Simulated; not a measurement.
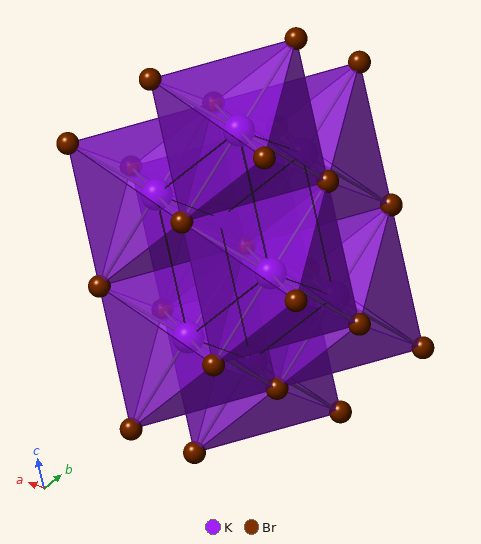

A polyhedral rendering, viewed from a general direction. The parallelepiped is the simulation cell. Some neighbours outside the box are added.

Full input:
```yaml
crystal:
  lattice:
    - [0.0, 3.2692253285, 3.2692253285]
    - [3.2692253285, 0.0, 3.2692253285]
    - [3.2692253285, 3.2692253285, 0.0]
  atoms:
    - { symbol: K, position: [0.0, 0.0, 0.0] }
    - { symbol: Br, position: [0.5, 0.5, 0.5] }
kpoints:
  mp_grid: { grid: [4, 4, 4] }
hamiltonian:
  xc: pbe
scf:
  occupations: { method: fixed }
gw:
  n_empty_bands: 291
  ecut_chi: 150
  qp_bands: [v2, c2]
  qp_kpoints: band_edges
  screening: { model: contour_deformation }
```
Run as:
```sh
dft run input.yaml --threads 2 --pin off --max-ram 2211MiB --backend cpu --events-out ev --progress --plain --runs-dir out
```

Theory: G0W0 on PBE, plane waves, PAW. Numerical settings: plane waves up to 420 eV, a 4×4×4 k-point mesh, no spin polarisation.

> What is the band gap, if any?

An insulator with a GW gap of 7.06 eV on the k-mesh; by the Kohn–Sham levels that the GW step starts from, with a gap of 4.51 eV, direct.

Starting structure: a structure type filled with these elements by a generator (whether the compound takes this form wasn't checked). Earlier steps of the study may have refined or changed the cell and positions. The program was used for an electronic-structure calculation on it.

The run behind this (2 atoms in its input) needed 73 s of wall time on 2 threads (processor not recorded). The program was a development build.
